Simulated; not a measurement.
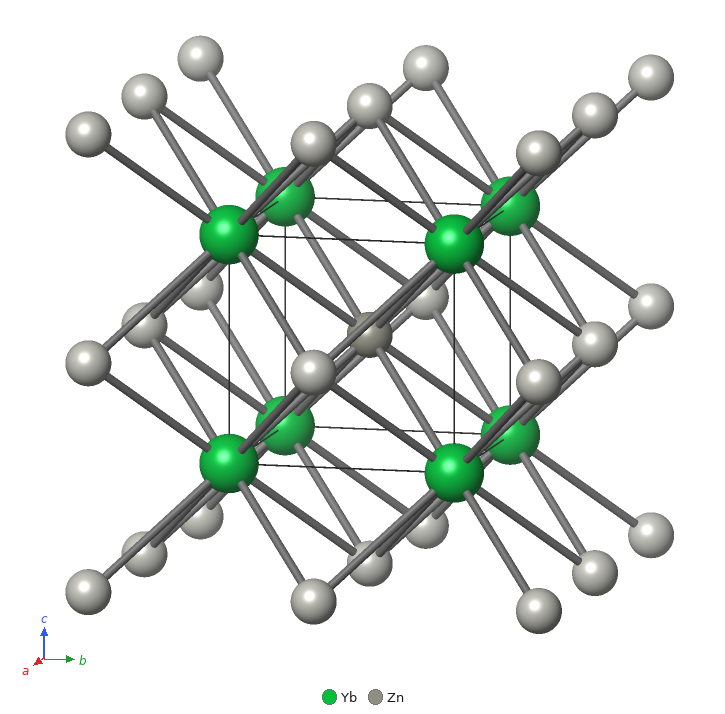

An orthographic ball-and-stick view of the structure, slightly off an axis. Thin lines show the conventional unit cell, with boundary atoms drawn in all their periodic places. Atoms outside the box are added where they are bonded to one inside, in fainter colours.

YbZn, caesium chloride (CsCl, B2) type, space group Pm-3m (No. 221), a = 3.587 Å, b = 3.587 Å, c = 3.587 Å, α = 90.00°, β = 90.00°, γ = 90.00°. The structure comes from a structure type known for this compound. Earlier steps of the study, as a rule a relaxation of our own, may have changed the cell and positions, so they can lie some per cent off the listed ones. A calculation with the program used it as input.

This one geometry was computed with an electronic-structure code (DFT, plane waves, PAW) at five levels of theory: r2SCAN, PBEsol, LDA, PBE with spin-orbit coupling and PBE.

**Which level gives the highest pressure at this volume, and what does that say about its equilibrium volume?**

Highest: PBE (0.0 GPa), which points to the largest equilibrium volume. Lowest, with the smallest volume: LDA (-5.5 GPa). Levels within 0.5 GPa of each other can't be told apart.

**How does the band gap change with the level of theory?**

All levels give a metal.

**Collect the results in a table.**

| level | cutoff (eV) | k-mesh of the run's cell | gap (eV) | pressure (GPa) |
| --- | --- | --- | --- | --- |
| r2SCAN | 500 | 10×10×10 | metal | -1.6 |
| PBEsol | 420 | 10×10×10 | metal | -3.0 |
| LDA | 420 | 10×10×10 | metal | -5.5 |
| PBE with spin-orbit coupling | 420 | 10×10×10 | metal | -0.5 |
| PBE | 420 | 10×10×10 | metal | 0.0 |

Gaps are taken on the k-mesh, the band path or extra points of each run.

Wall-clock times with 2 atoms in the input: PBE single point, 2 s; LDA single point, 2.6 s; PBEsol single point, 2.6 s; r2SCAN single point, 9.1 s; PBE single point with spin-orbit coupling, 22 s. They ran on 2 threads of Arm Neoverse V1. Launch command: `dft run input.yaml --threads 2 --pin off --max-ram 2662MiB --backend cpu --events-out ev --progress --plain --runs-dir out`. The times give a sense of scale, and aren't a controlled comparison. The hosts were shared, so the times are rough. The program was a development build.
